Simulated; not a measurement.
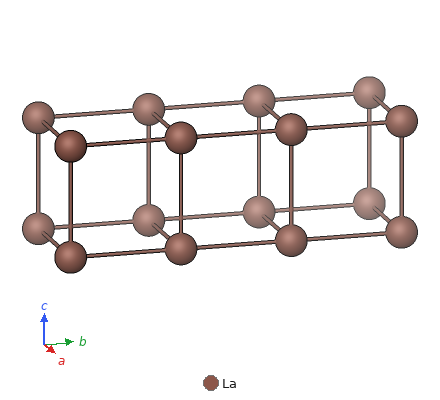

The structure; the drawing may span several cells.

Given this structure, the end point of a relaxation with DFT, BLYP, plane waves (420 eV) with PAW, scalar-relativistic; the starting structure was generated, so it need not be a known form of this composition, written in its standard cell:

```
CELL_PARAMETERS angstrom
3.44096 0.00000 0.00000
0.00000 3.44096 0.00000
0.00000 0.00000 3.44096
ATOMIC_POSITIONS crystal
La 0.00000 0.00000 0.00000
```

Question: What does the kinematic electron diffraction pattern along [111] look like at 80 kV (B = 0.3 Å²)?

Answer: The spots form a hexagonal net with both shortest vectors at d = 2.43 Å, 60.0° apart. They are -1 1 0 and -1 0 1. The pattern has symmetry 6mm. No reflection of this zone is absent.

Strongest reflections with d > 0.80 Å, one of each family (|F|² from tabulated Gaussian fits of the electron scattering factors, times a small damping for the curvature of the Ewald sphere):

```
    hkl  d (Å)  I (strongest = 100)
 1 0 -1  2.433                  100
2 -1 -1  1.405                   30
 2 0 -2  1.217                   21
3 -1 -2  0.920                    9
 3 0 -3  0.811                    6
```

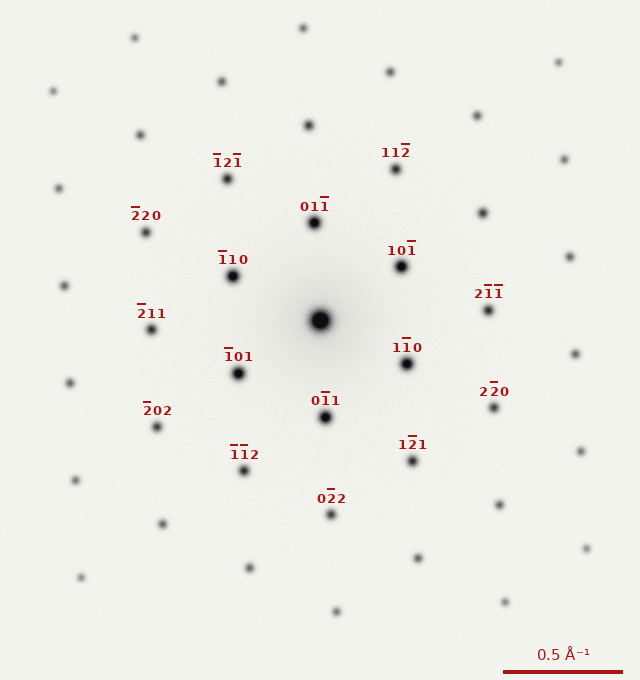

Calculated pattern, seen from the source side with [111] pointing towards the source.

Run time: the BLYP relaxation behind this took 2.4 s on 2 threads of Arm Neoverse V2. The host was shared with other jobs. The program was a development build.
